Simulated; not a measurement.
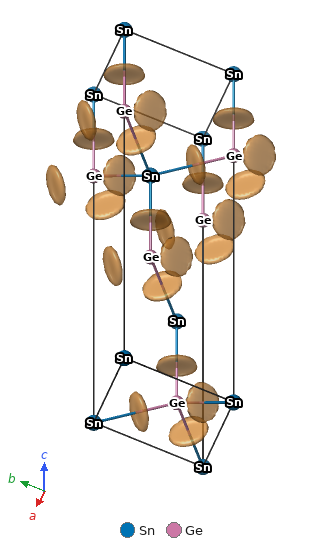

Figure 1: SnGe. Isosurface of the ELF at 0.7 (orange), seen at an oblique angle. Core shells and regions of very low density are left out. Sticks mark near contacts.

Space group R3m; started from the zincblende prototype, which need not be the ambient phase; changed on purpose from its base cell (shear 111 strain +2.0%).

These are results of an electronic-structure code, DFT, HSE06, plane waves, PAW, not measurements.

Core electrons are frozen (PAW), and the valence fields are smoothed inside the atomic spheres.

**Describe the localisation domains.**

At this value the surface marks out twelve regions between bonded Ge–Sn atoms (shared pairs), counted in one cell of 6 atoms. Regions shared between cells count once. Profiles from the grid: Sn–Ge (2.67 Å): the ELF peaks at about 0.75 between the atoms, as expected for a covalent bond.

Timing: the HSE06 single point behind this (2 atoms in its input) needed 1.9 min on 2 threads (processor not recorded). The command was `dft run input.yaml --threads 2 --pin off --max-ram 2211MiB --backend cpu --events-out ev --progress --plain --runs-dir out`. The program was a development build.
